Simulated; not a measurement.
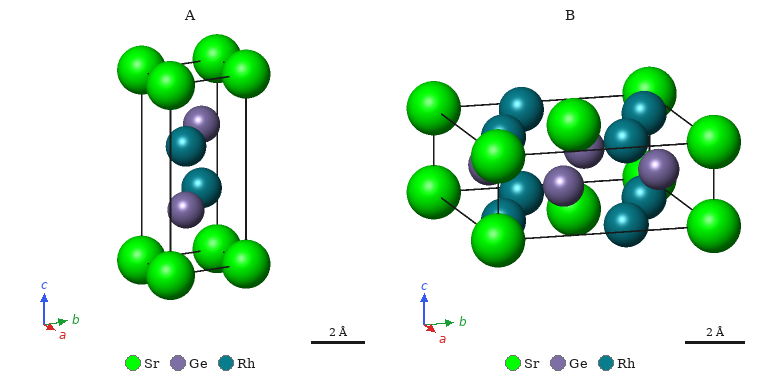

Two structures of SrGe₂Rh₂, each relaxed to rest (conventional cells in solid outline, small ones repeated, not to one scale). Method: DFT PBE, scalar-relativistic, plane waves, PAW, without spin polarisation.

**Name structures A and B.**

A: CaAl₂Si₂ type, P-3m1. B: 10 atoms a cell on a primitive tetragonal lattice, P4/mbm.

**Which structure is more stable?**

A is lower, by 204 meV/atom at this level of theory (energies at zero smearing). Volumes: A 21.6, B 17.8 Å³/atom.

One or both may be structure types tried for this composition rather than known phases.

Of two timed runs behind this (PBE cell relaxation), the shorter took 1.9 min of wall time and the longer 7 min, on one thread of Arm Neoverse V1. Shared hosts; development build.
